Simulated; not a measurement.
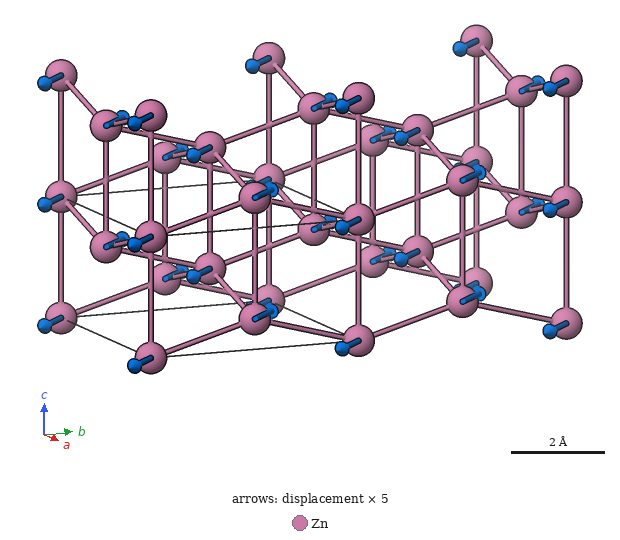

This is a relaxation of a crystal of Zn (a generated structure, set up in I4_1/amd). The starting structure is drawn; blue arrows show the displacements (the part carried along by the change of the cell is left out), magnified 5 times.

A ball-and-stick model of the conventional cell (2 times the calculation's cell), repeated 1 × 2 × 2 with one cell outlined, seen slightly off an axis. Lengths and directions refer to the drawn axes.

Phase: beta-Sn type.

Computed with DFT, r2SCAN, plane waves (500 eV) with PAW, scalar-relativistic. Set-up: plane-wave cutoff 500 eV; k-point mesh 13 × 13 × 9; occupations fermi dirac; smearing width 0.1 eV; no spin polarisation; cell and atoms relaxed; force threshold 0.01 eV/Å; at most 60 steps.

Question: Describe the change and its energy.

Answer: The largest moves relative to the cell, 0.25 Å, are those of Zn atoms. The drawn cell changes as follows: a = b 4.891 → 5.135 Å (+5.0 %), c 2.671 → 2.649 Å (−0.8 %), α 90.0° → 104.9°, β 90.0° → 104.9°, γ 90.0° → 58.9°; the volume changes by −10.6 %. Some distances before and after: Zn–Zn 3.707 → 2.851 Å, Zn–Zn 3.161 → 2.624 Å, Zn–Zn 2.535 → 2.774 Å, Zn–Zn 2.535 → 2.624 Å. Bond angles that change, for instance: Zn–Zn–Zn 94.0° → 146.6°, Zn–Zn–Zn 94.0° → 63.7°, Zn–Zn–Zn 74.7° → 90.0°. The space group (tolerance 0.01 Å) goes from I4_1/amd (No. 141) to Cmcm (No. 63). The energy falls by 0.518 eV per cell of the calculation in 16 accepted moves (20 points after the start). The largest force component goes from 0.00015 to 0.0015 eV/Å. Pressure: 2.05 GPa at the start and 0.01 GPa at the end. The line search rejected the trial steps at points 3, 13 of the run, counted from 0. At 2 points the geometry stayed and the basis and grid were re-selected for the new cell (energy shift of 22.0 meV per cell of the calculation at most each time).

The r2SCAN relaxation behind this (2 atoms in its input) took 13 min of wall time on one thread of Intel Xeon Platinum 8259CL (Skylake/Cascade Lake). Command: `dft run input.yaml --threads 1 --pin off --max-ram 3584MiB --backend cpu --events-out ev --progress --plain --runs-dir out`. The host was shared with other jobs. The program was a development build.
